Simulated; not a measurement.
```
Ru
1.0
     4.22632    0.00000    0.00000
    -2.11316    3.66010    0.00000
     0.00000    0.00000    2.65714
Ru
3
Direct
  0.00000 0.00000 0.00000
  0.33333 0.66667 0.50000
  0.66667 0.33333 0.50000
```

Space group P6/mmm; set up as Ru, omega (AlB2-type); a generated structure, not necessarily the stable one; changed on purpose from its base cell (volume × 0.96); computed pressure about 13 GPa in this cell; computed without spin polarisation.

The calculation used an electronic-structure code, DFT, revPBE, plane waves (420 eV) with PAW, scalar-relativistic.

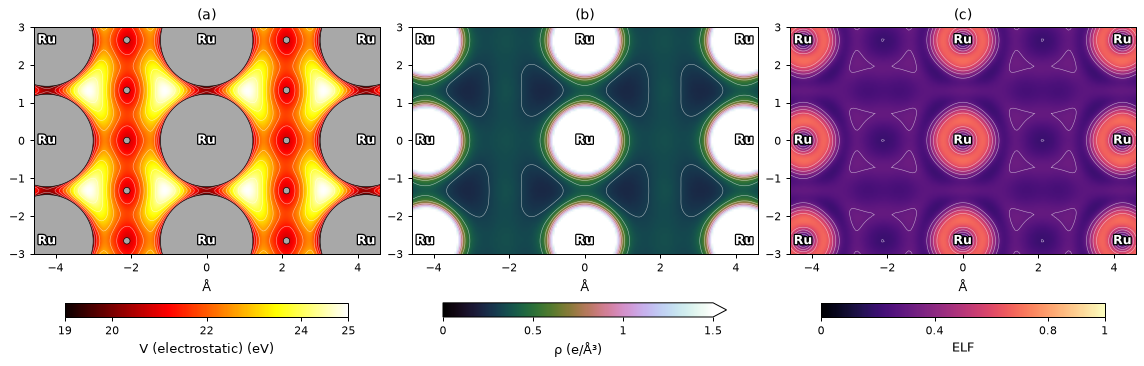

Ru. (a) electrostatic potential energy of an electron; (b) valence charge density (pseudo); (c) electron localisation function on the (100) plane of the conventional cell. Grey discs cover the atomic cores in the potential map.

Core electrons are frozen (PAW), and the valence fields are smoothed inside the atomic spheres.

What does the map show?

Answer. The plane passes through Ru nuclei.
Ru–Ru (2.66 Å): the density is about 0.4 e/Å³ at the midpoint; the ELF is about 0.30 at the midpoint (no localised pair shows between them).
Between the atoms the lowest density in this plane is 0.23 e/Å³.
The features right at Ru lie inside the PAW spheres, where the map follows smoothed inner orbitals and isn't to be read closely.
Outside the cores the potential energy rises away from the atoms and is highest about 1.6 Å from the nearest atoms; its zero is arbitrary.

Does the calculation make it a metal, or give it a gap?

Answer. It has no gap at the Fermi level at this level of theory.

Run time: the revPBE equation of state behind this (3 atoms in its input) took 2.3 s (wall time) on 2 threads (processor not recorded). The program was a development build.
